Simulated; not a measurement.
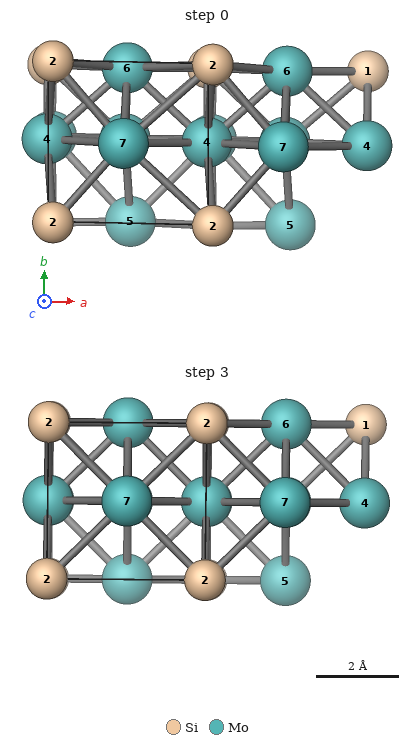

The structure of a crystal of SiMo₃ (built on the Cu3Au (L1 type) (coarse preliminary run) before (top) and after (bottom) a relaxation, at one scale.

The picture is a ball-and-stick view of the cell of the calculation, repeated 2 × 1 × 1 with one cell outlined, seen along the c axis.

All numbers below come from DFT r2SCAN, scalar-relativistic, plane waves, PAW.

The input:
```yaml
crystal:
  lattice:
    - [3.9016428767, -0.0418834092, 0.0209358696]
    - [-0.0418834092, 3.9347034774, 0.0017030113]
    - [0.0418717392, 0.0034060227, 7.9256265386]
  atoms:
    - { symbol: Si, position: [-0.0009192479, -0.0266477537, 0.50908231] }
    - { symbol: Si, position: [0.0292980251, -0.0054763212, -0.001292999] }
    - { symbol: Mo, position: [0.0205612522, 0.5291551062, 0.2596256398] }
    - { symbol: Mo, position: [-0.0073183302, 0.5116960169, 0.7336163506] }
    - { symbol: Mo, position: [0.5135257524, 0.0110555321, 0.2605690301] }
    - { symbol: Mo, position: [0.4945473409, -0.0364808794, 0.7431348638] }
    - { symbol: Mo, position: [0.4699694783, 0.4935218241, -0.0099237148] }
    - { symbol: Mo, position: [0.4803357292, 0.5231764751, 0.5051885195] }
basis:
  ecutwfc: 500
kpoints:
  mp_grid: { grid: [6, 6, 4] }
hamiltonian:
  xc: r2scan
scf:
  occupations: { method: gaussian, width: 0.1 }
output:
  forces: true
  stress: true
  eigenvalues: true
relax:
  adjacent_minimum: "off"
  f_tol: 0.015
  max_steps: 120
  cell: { stress_tol: 0.15 }
```

Command:
```bash
dft run input.yaml --threads 1 --pin off --max-ram 3072MiB --backend cpu --events-out ev --progress --plain --runs-dir out
```

### Describe what moved and what it gained.

The run was cut off at its time limit before it had confirmed the relaxation, so the last structure need not be the relaxed one. The energy falls by 0.841 eV per cell of the calculation in 3 geometry steps. The largest force component goes from 1.8 to 0.029 eV/Å. The pressure goes from −1.43 to −0.52 GPa. Mo3 moves most relative to the cell: 0.16 Å along [−2 −3 −1]. By element the largest moves are Mo 0.16 Å, Si 0.13 Å. The drawn cell changes as follows: a 3.902 → 3.861 Å (−1.0 %), b 3.935 → 3.825 Å (−2.8 %), c 7.926 → 8.051 Å (+1.6 %), α 90.0° → 90.1°, β 89.4° → 89.9°, γ 91.2° → 89.8°; the volume changes by −2.3 %. Some distances before and after: Si1–Mo8 2.995 → 2.713 Å, Mo3–Mo7 3.047 → 2.791 Å, Si2–Mo7 2.968 → 2.713 Å, Si1–Mo4 2.542 → 2.777 Å. Within 0.06 Å the space group is P1 at the start and P4/mmm at the end; at a tighter tolerance small leftover displacements or strains of the cell lower it.

Cost: the r2SCAN cell relaxation behind this (8 atoms in its input) was stopped at its time limit after 9.5 min of wall time on one thread of Arm Neoverse V2, with a peak memory of 0.82 GiB. The host was shared, and the program was a development build.
